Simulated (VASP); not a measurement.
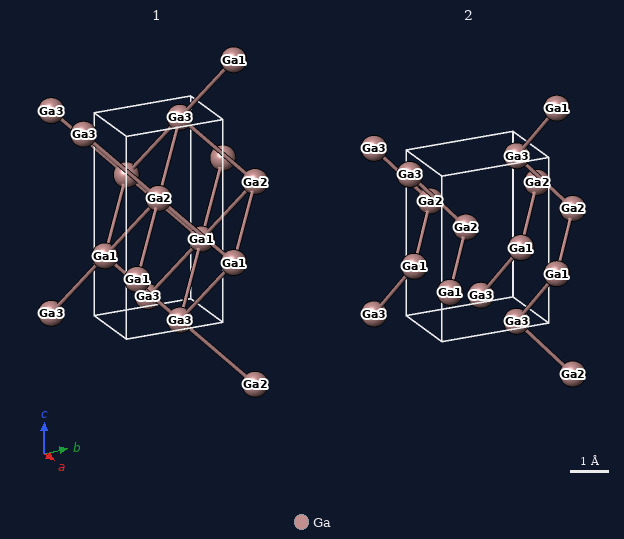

Two geometries of a crystal of Ga (a generated structure, set up in P3_121), drawn at one scale. One is the start of a relaxation, the other its converged end. A ball-and-stick model of the cell of the calculation, seen slightly off an axis.

Theory: Kohn-Sham DFT of a periodic cell, PBE, VASP PAW PBE potentials, recommended (VASP 6.6.1). Set-up: plane-wave cutoff 600 eV; k-point mesh 6 × 6 × 4; occupations gaussian; smearing width 0.1 eV; no spin polarisation.

Which one is relaxed?

Structure 1 is the relaxed one. The run lets cell and atoms move. The largest moves relative to the cell, 0.38 Å, are those of Ga1, Ga2 and Ga3. Ga2 goes along +b. The volume changes by −0.1 %, with a = b 3.909 → 3.531 Å (−9.7 %), c 4.435 → 5.431 Å (+22.5 %). Some distances before and after: Ga1–Ga2 2.125 → 2.726 Å, Ga1–Ga2 (another image) 3.076 → 2.727 Å. Among the angles between lasting bonds that change: Ga2–Ga1–Ga3 103.1° → 99.3°. The space group (tolerance 0.01 Å) goes from P3_121 (No. 152) to R-3m (No. 166). Over 21 geometry steps the energy falls by 912 meV per atom. Largest force component: 5.6 eV/Å at the start, 0.00032 eV/Å at the end. The pressure goes from 20.78 to −0.05 GPa. It ran on 1 thread of Intel(R) Xeon(R) Platinum 8488C (Sapphire Rapids) (shared host).

The PBE cell relaxation behind this (3 atoms in its input) needed 6.9 min of wall time on one MPI rank of Intel Xeon Platinum 8488C (Sapphire Rapids). Command: `mpirun -np 1 vasp_std > vasp.out`. The machine was shared, so the time is rough.
